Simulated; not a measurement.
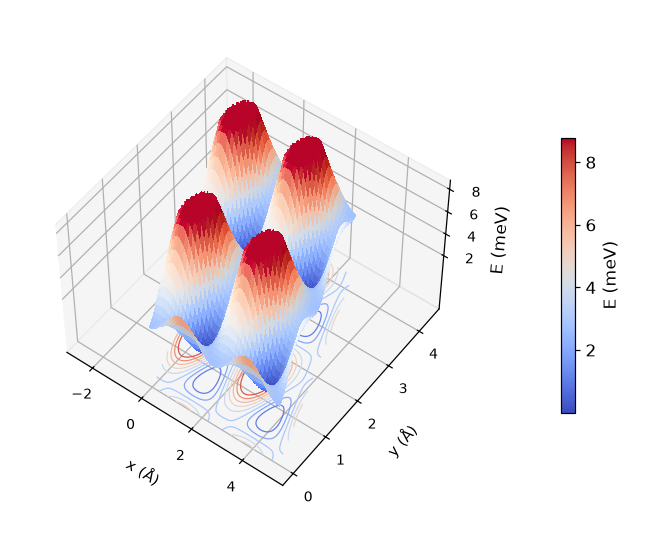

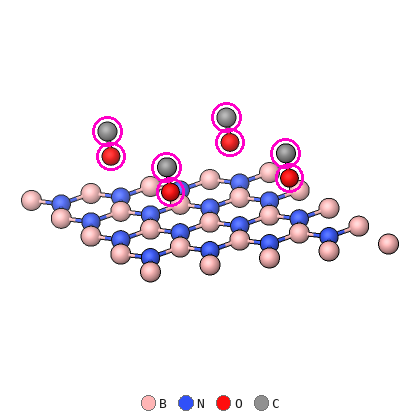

Energy landscape of CO on a two-dimensional sheet of BN of the honeycomb type (8 atoms of substrate and one adsorbate in a 2 × 2 cell). 
- CO (O end down) is moved over the surface cell at a fixed height above a rigid substrate; the origin of the map has the adsorbate above B1; the height is held at 3.20 Å.
- Places are given modulo a cell vector. The map is drawn in real space over the plane of the surface.
- Grid: 6 × 6 points; 10 points were computed and 26 follow by symmetry.
- Places are given in fractions of the 1 × 1 surface cell.
- All energies are given in meV relative to the lowest grid point.
- At a fixed height the lowest place need not be the adsorption site.
- All numbers below come from DFT PBE+D3(BJ), scalar-relativistic, plane waves, PAW. Settings: cutoff 420 eV, k-mesh 6×6×1, gaussian smearing 0.05 eV, no spin polarisation.

Drawn: a relief with its contours projected below, the highest walls cut off. Between grid points the surface is interpolated. The second picture is the structure at the lowest point; rings mark the moved atoms.

> Where are the wells?

The lowest grid point is at a sixfold hollow (B–B–B–N–N–N), (4/6, 2/6) of the cell vectors. The highest grid point, the top site over a surface N atom, (2/6, 4/6) of the cell vectors, lies 11.4 meV above the lowest.

Time for the 10 points that were run: 3.8 min on 1 thread of Arm Neoverse V1, on a shared host.

PAW datasets: the set soft_1.
